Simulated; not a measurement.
## Electronic structure of FeS in real space

The calculation's input:

```
crystal:
  lattice:
    - [0.0, 2.4717887979, 2.4717887979]
    - [2.4717887979, 0.0, 2.4717887979]
    - [2.4717887979, 2.4717887979, 0.0]
  atoms:
    - { symbol: Fe, position: [0.0, 0.0, 0.0], spin: 3.0 }
    - { symbol: S, position: [0.25, 0.25, 0.25] }
magnetization:
  spin_polarized: true
kpoints:
  mp_grid: { grid: [14, 14, 14] }
  band_path:
    path:
      - [0.0, 0.0, 0.0]
      - [-0.5, -0.5, 0.0]
      - [-0.375, -0.375, 0.25]
      - [-0.375, 0.0, 0.375]
      - [0.0, 0.0, 0.0]
      - [0.0, 0.0, 0.5]
      - [-0.5, -0.25, 0.25]
      - [-0.5, -0.5, 0.0]
    npoints: 14
scf:
  occupations: { method: fermi_dirac, width: 0.08 }
hamiltonian:
  xc: pbe
  pseudopotentials: { kind: paw }
output:
  forces: true
  stress: true
  eigenvalues: true
  efg: { contact_densities: true }
  populations: true
  bader: true
  dos: { projected: true, de: 0.2, e_range: [-14, 8] }
  write_density: true
  write_potential: true
  elf: true
  volumetric_format: npy
```

Launched as:

```sh
dft run input.yaml --threads 1 --pin off --max-ram 3072MiB --backend cpu --events-out ev --progress --plain --runs-dir out
```

Below, planes, directions and counts refer to the conventional cell (a = 4.94 Å, b = 4.94 Å, c = 4.94 Å, α = 90.00°, β = 90.00°, γ = 90.00°).

Space group F-43m; spin-polarised.

The calculation used DFT, PBE, PAW with the program's default frozen-core files, scalar-relativistic.

Core electrons are frozen (PAW), and the valence fields are smoothed inside the atomic spheres.

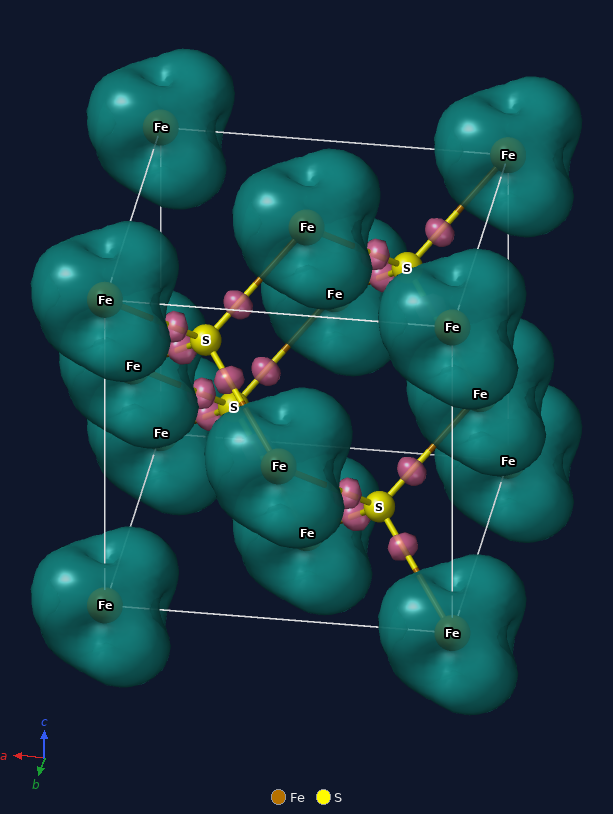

Figure 1. Isosurfaces of the spin density at +0.008 (teal) and −0.008 e/Å³ (pink), seen at an oblique angle. Sticks mark near contacts.

Describe the spin distribution.

The largest spin moments sit on Fe: +0.3 μB (×4) in one cell of 8 atoms: parallel main moments, as the calculation's own cell holds one site of this kind. The cell of the calculation (2 atoms) carries 0.4 μB of net spin moment.

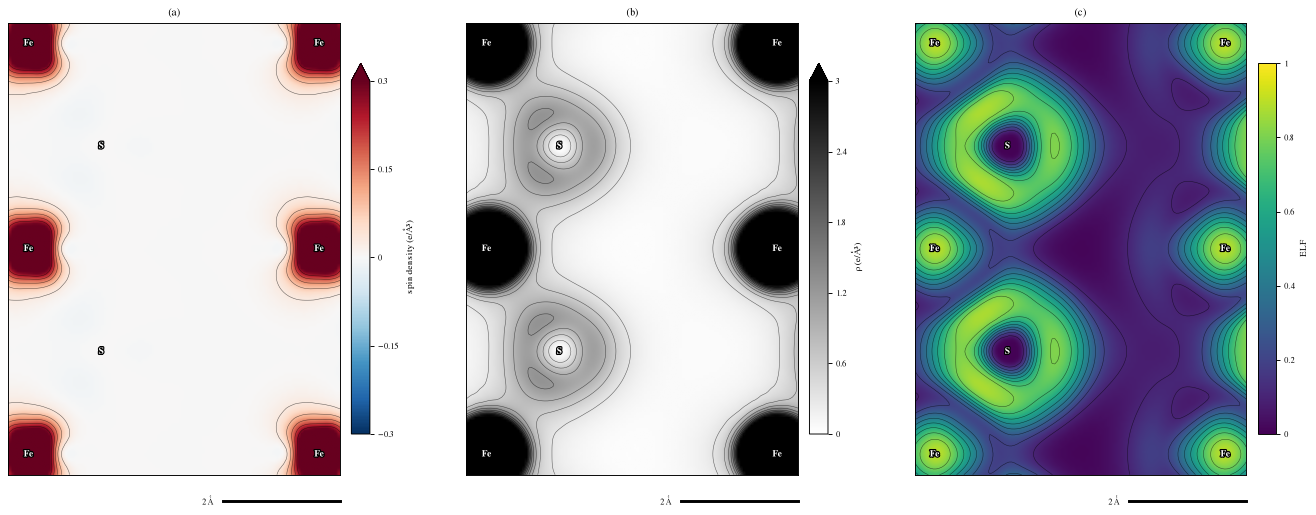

Figure 2. (a) magnetisation density (up minus down); (b) valence pseudo-density; (c) electron localisation function on the (011) plane of the conventional cell.

Describe what can be read from this map.

- Atoms in the plane: Fe and S.
- Fe–S (2.14 Å): ρ at the midpoint is about 0.77 e/Å³; the ELF peaks at about 0.85 in the valence shell of S, 0.8 Å from its nucleus, and is about 0.50 at the midpoint.
- Between the atoms the lowest density in this plane is 0.03 e/Å³.
- The features right at Fe lie inside the PAW spheres, where the map follows smoothed inner orbitals and isn't to be read closely.

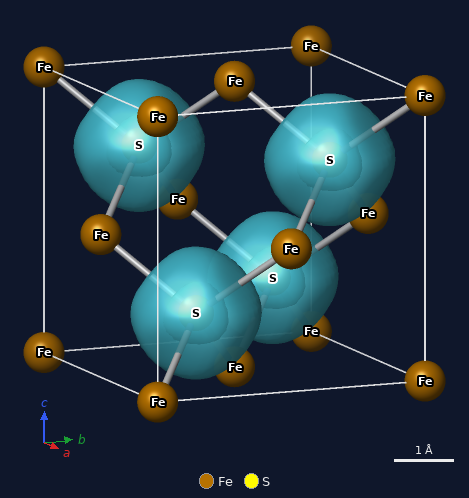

Figure 3. Isosurface of the ELF at 0.65 (cyan), seen slightly off an axis. Core shells and regions of very low density are left out. Sticks mark near contacts.

Where are the electrons localised?

The ELF exceeds this value in four regions wrapped around S (the valence shell of each), counted in one cell of 8 atoms. Any copies at cell faces, edges or corners count once.

Does the calculation give a band gap?

It has no gap at the Fermi level in this calculation; for some compounds with open d or f shells that is a failure of the functional, or of the magnetic order tried, and not a property.

Timing: the run behind this (2 atoms in its input) took 35 s of wall time on one thread of Intel Xeon Platinum 8488C (Sapphire Rapids), with a peak memory of 0.51 GiB. The host was shared, so the time is rough. The program was a development build.
